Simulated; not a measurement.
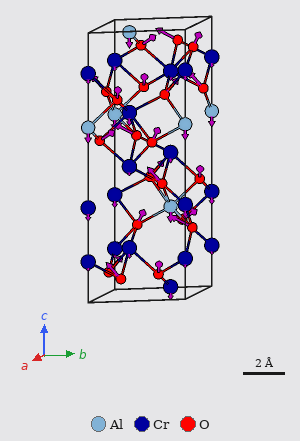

Lattice vibrations of crystalline AlCr$_{3}$O$_{6}$ (a generated structure), space group R3 (No. 146), at the zone centre. The optical levels lie at 242, 291 (×2), 331, 334 (×2), 345 (×2), 377, 396 (×2), 430 (×2), 435, 458, 468, 481 (×2), 497 (×2), 539, 559 (×2), 592, 595 (×2), 643 cm⁻¹. One mode is drawn. Displacements are drawn as purple arrows; their common scale and sign are arbitrary. The picture is a ball-and-stick view of the conventional cell (3 times the calculation's cell), seen slightly off an axis. Lengths and directions refer to the drawn axes.

These are results of an electronic-structure code, DFT PBE, scalar-relativistic, plane waves, PAW, not measurements. Settings: plane-wave cutoff 420 eV; k-point mesh 6 × 6 × 6; occupations gaussian; smearing width 0.02 eV; collinear spin.

Frequencies are those without the non-analytic (LO–TO) term.

To which level does it belong?

The level at 468 cm⁻¹. This is the A mode, optical level 11 of 18, counted from below, infrared- and Raman-active by symmetry. It stretches the Cr–O bonds (2.00 Å); the kinetic energy is shared as O 83 %, Cr 10 %, Al 7 %. Its infrared intensity is 47 (D/Å)²/amu.

Run time: the PBE phonon run behind this needed 72 min (wall time) on 4 threads of Intel Xeon at 2.7 GHz, with a peak memory of 3.8 GiB. Command: `dft run input.yaml --threads 4 --pin off --max-ram 8192MiB --backend cpu --events-out ev --progress --plain --runs-dir out`. The host was shared, so the time is rough. The program was a development build.
